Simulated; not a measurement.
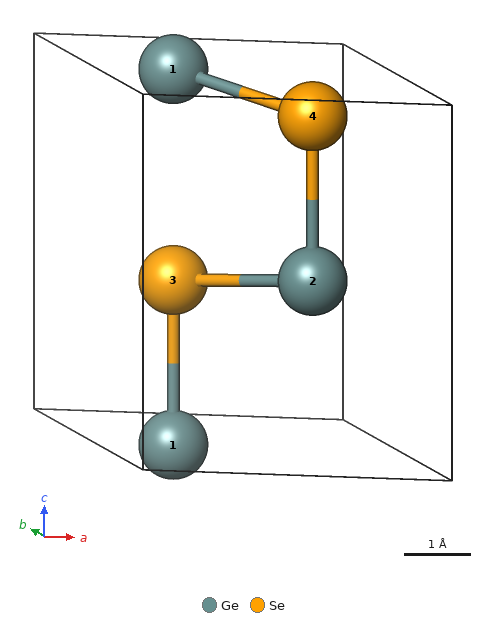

The structure (ball-and-stick view of the cell of the calculation, seen slightly off an axis; atoms are numbered from 1 in the order of the input). An atom can appear more than once, as a periodic image. Near neighbours in the periodic cell (some may lie outside the picture): Ge has 4 Se at 2.56 to 2.77 Å; Se has 4 Ge at 2.56 to 2.77 Å.

**Wannier-function calculation of GeSe (part 1 of 2)**

The run: Wannier-function calculation of GeSe (P6₃mc, 4 atoms in the cell). Method and program: maximally localised Wannier functions of r2SCAN bands, plane waves, PAW, no spin polarisation.

The structure was built on a prototype by a generator. The geometry comes from this level: r2SCAN. It belongs to a series of runs on one base structure; here: anion s p. Figures and captions count atoms from 1; the log counts them from 0 in places.

Output:
```
scf.n_extra_bands = 6 over 30 filled bands (N_el = 60.0): the run solves 36 bands
Engine: dft, aarch64-unknown-linux-gnu
Pseudopotentials: kind: paw
Pseudopotential: Ge, paw, valence charge 14, recommended cutoff 500 eV (meta_gga), Ge.paw
Pseudopotential: Se, paw, valence charge 16, recommended cutoff 500 eV (meta_gga), Se.paw
Functional definition: r2SCAN
  parameter k0 = 0.174
  parameter k1 = 0.065
  parameter a1 = 4.9479
  exchange = r2scan_x(k0 = k0, k1 = k1, a1 = a1)
  correlation = r2scan_c
Crystal: 4 atoms, lattice volume = 114.366 Å³
Basis set: ecut = 500 eV, 2871 PW (Γ), exchange–correlation on 144×144×180 points (64 copies of the dense FFT grid, shifted against one another)
Bands: 36, of which v1, the nominal top of the filled ones, is band 30 counted from 1 (29 counted from 0)
Symmetry: 12 space group operations
Space group: P63mc (ITA 186), of the structure as read, at distance tolerance 4.9e-5 Å
k-points: 21 of 144 (time reversal used)
Non-local potential: Ge, projectors of the file, l = 0: 2, l = 1: 2, l = 2: 3, l = 3: 1
Non-local potential: Se, projectors of the file, l = 0: 2, l = 1: 2, l = 2: 3, l = 3: 1
PAW form: soft (Blöchl's): semilocal exchange-correlation on the pseudo side does not see the compensation charge
PAW frozen core: Ge, regenerated for the run's functional (the file was generated under x = pbe(κ = 0.804, μ = 0.2195149727645171), c = pbe(β = 0.06672455060314922))
PAW frozen core: Se, regenerated for the run's functional (the file was generated under x = pbe(κ = 0.804, μ = 0.2195149727645171), c = pbe(β = 0.06672455060314922))
PAW one-centre angular grid: Ge, 590 points (default); XC on 160 Gauss nodes
PAW one-centre angular grid: Se, 590 points (default); XC on 160 Gauss nodes
Initial density: superposition of atomic densities (neutral atoms: chi_scale 0, normalization atom), corrected by the library's trained network
Initial wavefunctions: pseudopotential atomic-orbital guess
Functional: x = r2scan, c = r2scan; τ floored in thin density (d = 2e-4 eV/Å³)
SCF iter   1: F=—  HF=-19562.147314 eV  |F-HF|=—  |Δ(HF+E_count)|=         —  Δρ=5.41e-3  dr2=4.08e-2  dr2_τ=4.54e-3  ethr=1.77e-3  ⟨swp⟩=4.2  Hψ=2445  notcnv=0  defer=55
preconditioner: auto → Resta (q_TF=auto, 2.450 Å⁻¹)  ε∞=3.8  [insulator: Δε(μ)=0.997 eV  Ē_g=9.332 eV  n_scr=22 (ndim 8)  ℏωp=15.5 eV  f_vac=0.161  ε∞_Penn≈3.8]
SCF iter   2: F=—  HF=-19562.150007 eV  |F-HF|=—  |Δ(HF+E_count)|=   2.69e-3  Δρ=2.21e-3  dr2=7.45e-3  dr2_τ=2.33e-4  ethr=6.80e-5  ⟨swp⟩=2.0  Hψ=1390  notcnv=0  defer=80
SCF iter   3: F=—  HF=-19562.150064 eV  |F-HF|=—  |Δ(HF+E_count)|=   5.70e-5  Δρ=1.00e-3  dr2=1.24e-3  dr2_τ=1.66e-5  ethr=1.24e-5  ⟨swp⟩=2.0  Hψ=897  notcnv=0  defer=82
SCF iter   4: F=—  HF=-19562.150338 eV  |F-HF|=—  |Δ(HF+E_count)|=   2.74e-4  Δρ=2.95e-4  dr2=1.09e-4  dr2_τ=1.64e-6  ethr=2.07e-6  ⟨swp⟩=2.5  Hψ=1066  notcnv=0  defer=82
SCF iter   5: F=—  HF=-19562.150400 eV  |F-HF|=—  |Δ(HF+E_count)|=   6.27e-5  Δρ=6.29e-5  dr2=8.44e-6  dr2_τ=2.21e-7  ethr=1.81e-7  ⟨swp⟩=3.0  Hψ=1337  notcnv=0  defer=36
SCF iter   6: F=—  HF=-19562.150401 eV  |F-HF|=—  |Δ(HF+E_count)|=   5.62e-7  Δρ=3.23e-5  dr2=2.12e-6  dr2_τ=1.50e-8  ethr=1.41e-8  ⟨swp⟩=2.0  Hψ=1351  notcnv=0  defer=35
SCF iter   7: F=—  HF=-19562.150402 eV  |F-HF|=—  |Δ(HF+E_count)|=   1.01e-6  Δρ=9.55e-6  dr2=1.56e-7  dr2_τ=1.19e-9  ethr=3.53e-9  ⟨swp⟩=3.0  Hψ=1141  notcnv=0  defer=35
SCF iter   8: F=-19562.150402 eV  HF=-19562.150402 eV  |F-HF|=4.44e-9  |Δ(HF+E_count)|=   1.57e-7  Δρ=1.84e-6  dr2=5.80e-9  dr2_τ=5.99e-11  ethr=1.67e-10  ⟨swp⟩=7.8  Hψ=2308  notcnv=0
SCF 1 converged in 8 iterations: F = -19562.150402 eV  dr2 = 5.80e-9
  greatest PAW one-centre occupation: 1.000 electrons in one spin orbital (limit 2), on the Se atom at site 3 (counted from 0), in its partial waves of l = 2
```

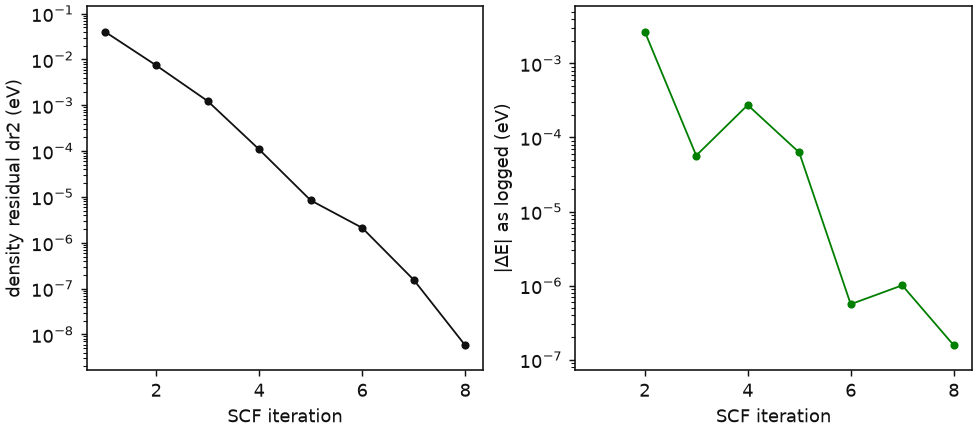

Convergence of the self-consistent field: density residual dr2 and size of the energy change against the SCF iteration. The residual falls at every step.

```
NSCF: frozen V_eff on 93 k-points
NSCF: frozen V_eff on 24 k-points
the Wannier pass solved 24 of the 144 points of its mesh, and has the states at the others by symmetry: states obtained by the crystal's operations at points that were solved too leave a residual of 2.90e-13 eV (read by the count's bands and the next), within 6.67e-6 eV
SCF converged after 8 iterations
Free energy (F): -19562.150402 eV
Harris-Foulkes:  -19562.150402 eV  (|F-HF|=4.44e-9)
Internal energy: -19562.150402 eV  (E = F + TS)
E sigma→0 (E₀):  -19562.150402 eV
Fermi energy:    6.223114 eV
--- Per-component energies (eV) ---
  E_band       = -1233.808640
  E_kinetic    = 452.689793
  E_local      = -10642.533047  (includes V_loc(G=0)·N_el)
  E_nonlocal   = -361.413072
  E_hartree    = 4929.081715
  E_xc         = -332.438615
  E_vxc        = -344.749402  (∫ρ·V_xc dr)
  E_paw        = -7905.866663  (= ΣΔE_a)
  E_vpaw       = -214.545189  (= ΣTr[D̂ρ^β])
  E_aug_tail   = -0.000387  (compensation charges beyond the density's cutoff)
  E_vtau       = 18.580928  (kinetic-family band-sum trace: ∫τ·v_τ [+ j·A + Jᵃ·Aᵃ] dr)
  E_ewald      = -5695.969055
  E_core_change = -5.701072  (= ΣΔE_core)
  E_smearing   = -0.000000  (= −TS)
  E_closure    = 0.000000  (closes the sum)
  Σ components = -19562.150402   (vs F -19562.150402, Δ=0.00e0)
--- Band table (eV; the first three rows and the last of 21) ---
  k-point 0: bands = ["-42.4612", "-42.4611", "-42.4544", "-42.4544", "-42.4540", "-42.4540", "-42.4487", "-42.4487", "-42.4487", "-42.4487", "-19.3458", "-19.3458", "-19.3458", "-19.3458", "-19.3264", "-19.3178", "-19.3161", "-19.3161", "-19.3109", "-19.3109", "-8.5397", "-7.0084", "-1.8635", "0.6757", "1.4983", "2.2311", "2.2311", "3.7663", "3.8349", "3.8349", "7.1904", "7.1904", "9.2420", "9.2420", "10.6692", "11.3819"]
  k-point 1: bands = ["-42.4611", "-42.4611", "-42.4543", "-42.4543", "-42.4541", "-42.4541", "-42.4487", "-42.4487", "-42.4487", "-42.4487", "-19.3459", "-19.3459", "-19.3459", "-19.3459", "-19.3249", "-19.3188", "-19.3153", "-19.3153", "-19.3116", "-19.3116", "-8.3603", "-7.2922", "-1.7164", "-0.0926", "2.3680", "2.4233", "2.4233", "3.5465", "3.5465", "4.7095", "7.3562", "7.3562", "8.7583", "8.7583", "8.9288", "11.5008"]
  k-point 2: bands = ["-42.4611", "-42.4611", "-42.4542", "-42.4542", "-42.4542", "-42.4542", "-42.4487", "-42.4487", "-42.4487", "-42.4487", "-19.3460", "-19.3460", "-19.3460", "-19.3460", "-19.3217", "-19.3217", "-19.3134", "-19.3134", "-19.3134", "-19.3134", "-7.8761", "-7.8761", "-1.1215", "-1.1215", "2.9377", "2.9377", "2.9377", "2.9377", "4.3004", "4.3004", "7.9234", "7.9234", "7.9234", "7.9234", "8.9499", "8.9499"]
  k-point 20: bands = ["-42.4611", "-42.4611", "-42.4542", "-42.4542", "-42.4542", "-42.4542", "-42.4487", "-42.4487", "-42.4487", "-42.4487", "-19.3466", "-19.3466", "-19.3446", "-19.3446", "-19.3209", "-19.3209", "-19.3137", "-19.3137", "-19.3132", "-19.3132", "-7.4163", "-7.4163", "-2.8092", "-2.8092", "1.6867", "1.6867", "3.8765", "3.8765", "6.2231", "6.2231", "7.7507", "7.7507", "8.4430", "8.4430", "10.7333", "10.7333"]
Wannier search: line search 1 of at most 3000: gauge-dependent spread (as the search counts it) 4.0800373 Å², largest recent change 1.5e0 Å² and fall left 2.4e-2 Å² against conv_tol 1.0e-8 Å², 0 stops escaped
```

File rho_z.tsv:
```
# z_ang	rho[e/angstrom^3]
# format = dft-planar-average/11
# lattice	4.759084596	0.000000000	0.000000000
# lattice	-2.379542298	4.121488159	0.000000000
# lattice	0.000000000	0.000000000	5.830680569
# sites	4
# site	32	0.000000000	2.747658772	-0.185395006
# site	32	2.379542298	1.373829386	2.729945279
# site	34	0.000000000	2.747658772	2.371900219
# site	34	2.379542298	1.373829386	5.287240503
0.000000	9.200657e-1
0.129571	5.635843e-1
0.259141	3.353428e-1
0.388712	2.158908e-1
0.518283	1.515808e-1
0.647853	1.142217e-1
0.777424	9.262436e-2
0.906995	8.125273e-2
1.036565	7.807763e-2
1.166136	8.256999e-2
1.295707	9.476941e-2
1.425277	1.152496e-1
1.554848	1.447871e-1
1.684419	1.910202e-1
1.813990	2.726534e-1
1.943560	4.211609e-1
2.073131	6.673334e-1
2.202702	9.870576e-1
2.332272	1.278910e0
2.461843	1.457331e0
2.591414	1.516239e0
2.720984	1.417132e0
2.850555	1.115233e0
2.980126	7.293181e-1
3.109696	4.324566e-1
3.239267	2.657720e-1
3.368838	1.792426e-1
3.498408	1.304169e-1
3.627979	1.018982e-1
3.757550	8.584786e-2
3.887120	7.868544e-2
4.016691	7.938381e-2
4.146262	8.766359e-2
4.275832	1.039704e-1
4.405403	1.286719e-1
4.534974	1.648997e-1
4.664544	2.257836e-1
4.794115	3.361221e-1
4.923686	5.315216e-1
5.053256	8.230570e-1
5.182827	1.143849e0
5.312398	1.383741e0
5.441969	1.501965e0
5.571539	1.491673e0
5.701110	1.288399e0
```

File v_z.tsv:
```
# z_ang	v_es[eV]	v_tot[eV]
# format = dft-planar-average/11
# xc	r2scan
# density_cutoff_ev	2000
# datasets	Ge=:simpson_from_first_knot:soft:shift=0	Se=:simpson_from_first_knot:soft:shift=0
# lattice	4.759084596	0.000000000	0.000000000
# lattice	-2.379542298	4.121488159	0.000000000
# lattice	0.000000000	0.000000000	5.830680569
# sites	4
# site	32	0.000000000	2.747658772	-0.185395006
# site	32	2.379542298	1.373829386	2.729945279
# site	34	0.000000000	2.747658772	2.371900219
# site	34	2.379542298	1.373829386	5.287240503
0.000000	6.572521e-1	-1.006671e1
0.129571	1.658023e0	-8.492088e0
0.259141	3.069978e0	-6.351524e0
0.388712	4.641257e0	-4.030150e0
0.518283	6.085285e0	-1.805252e0
0.647853	7.290514e0	7.597192e-2
0.777424	8.182565e0	1.502109e0
0.906995	8.729230e0	2.250672e0
1.036565	9.011137e0	2.548189e0
1.166136	9.053026e0	2.543150e0
1.295707	8.837658e0	2.084777e0
1.425277	8.270129e0	1.194402e0
1.554848	7.323254e0	-3.379441e-1
1.684419	6.215083e0	-2.184584e0
1.813990	5.116384e0	-4.038947e0
1.943560	4.005009e0	-5.862349e0
2.073131	2.916992e0	-7.587262e0
2.202702	1.944049e0	-9.078162e0
2.332272	1.126620e0	-1.024265e1
2.461843	4.900853e-1	-1.105861e1
2.591414	9.753176e-2	-1.141502e1
2.720984	2.420447e-2	-1.129854e1
2.850555	3.360560e-1	-1.061659e1
2.980126	1.098109e0	-9.364161e0
3.109696	2.324274e0	-7.469272e0
3.239267	3.856457e0	-5.194162e0
3.368838	5.390173e0	-2.887607e0
3.498408	6.720806e0	-8.147181e-1
3.627979	7.781604e0	8.598152e-1
3.757550	8.494275e0	1.962807e0
3.887120	8.899967e0	2.428338e0
4.016691	9.062281e0	2.600631e0
4.146262	8.981330e0	2.363602e0
4.275832	8.605214e0	1.709184e0
4.405403	7.834793e0	5.033813e-1
4.534974	6.772604e0	-1.254367e0
4.664544	5.664305e0	-3.111865e0
4.794115	4.563261e0	-4.959531e0
4.923686	3.451657e0	-6.741728e0
5.053256	2.412293e0	-8.373890e0
5.182827	1.514953e0	-9.698206e0
5.312398	7.826502e-1	-1.070389e1
5.441969	2.584033e-1	-1.129394e1
5.571539	1.668779e-2	-1.142224e1
5.701110	1.279287e-1	-1.102882e1
```

Cost: the run behind this (4 atoms in its input) took 18 s on 4 threads of Arm Neoverse V1, with a peak memory of 0.74 GiB. The command was `dft run input.yaml --threads 4 --pin off --max-ram 3686MiB --backend cpu --events-out ev --progress --plain --runs-dir out`. The host was shared, so the time is rough. The program was a development build.
